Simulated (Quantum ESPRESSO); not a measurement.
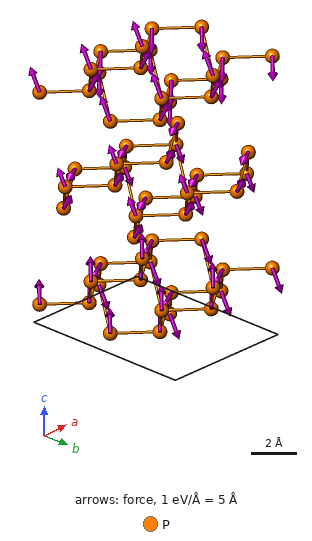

Starting geometry of a slab of composition P with the computed forces as purple arrows. A ball-and-stick model of the 2 × 2 repeat of the cell, outlined in the plane, without the vacuum, seen from a free direction.

The run lets the atoms move in a fixed cell.

Method: Kohn-Sham DFT of a periodic cell, PBEsol, GBRV 1.5 PBEsol (Quantum ESPRESSO).

Input file:
```
&CONTROL
  calculation = 'relax'
  prefix = 'pwscf'
  outdir = './tmp'
  pseudo_dir = './pseudo'
  tprnfor = .true.
  disk_io = 'low'
  nstep = 40
  forc_conv_thr = 0.0004
  etot_conv_thr = 1d-05
/
&SYSTEM
  ibrav = 0
  nat = 12
  ntyp = 1
  ecutwfc = 45
  ecutrho = 360
  nbnd = 40
  occupations = 'smearing'
  smearing = 'fd'
  degauss = 0.00367493
/
&ELECTRONS
  conv_thr = 2.4d-09
  electron_maxstep = 120
  mixing_beta = 0.5
/
&IONS
  ion_dynamics = 'bfgs'
/
ATOMIC_SPECIES
P     30.9738 p_pbesol_v1.5.uspp.F.UPF
CELL_PARAMETERS angstrom
   3.3136000000    0.0000000000    0.0000000000
   0.0000000000    4.3763000000    0.0000000000
   0.0000000000    0.0000000000   23.5614252000
ATOMIC_POSITIONS crystal
P      0.0000000000    0.0806000000    0.2086705179
P      0.0000000000    0.9194000000    0.3006365337
P      0.5000000000    0.4194000000    0.2086705179
P      0.5000000000    0.5806000000    0.3006365337
P      0.5000000000    0.0806000000    0.4310254882
P      0.5000000000    0.9194000000    0.5229915039
P      0.0000000000    0.4194000000    0.4310254882
P      0.0000000000    0.5806000000    0.5229915039
P      0.0000000000    0.0806000000    0.6533804585
P      0.0000000000    0.9194000000    0.7453464742
P      0.5000000000    0.4194000000    0.6533804585
P      0.5000000000    0.5806000000    0.7453464742
K_POINTS automatic
10 8 1 0 0 0
```

Launched with:
```bash
OMP_NUM_THREADS=1 mpirun -n 8 pw.x -nk 2 -in pw.in > pw.out
```

**What follows when this structure is relaxed?**

It isn't relaxed: the largest force vector, on P atoms, is 0.25 eV/Å. The final displacements have little in common with the starting forces (cosine between the two patterns 0.24). Over 17 geometry steps the energy falls by 29.3 meV per cell of the calculation. Largest force component: 0.25 eV/Å at the start, 0.0033 eV/Å at the end. The largest moves relative to the structure's centre, 0.12 Å, are those of P atoms. The cell doesn't change. Some distances before and after: P–P 2.279 → 2.251 Å, P–P 2.223 → 2.229 Å.

Time and hardware: the PBEsol relaxation behind this (12 atoms in its input) took 46 min on 8 MPI ranks of AMD EPYC 7571. The host was shared with other jobs, which can slow a run. Quantum ESPRESSO was version 7.5.
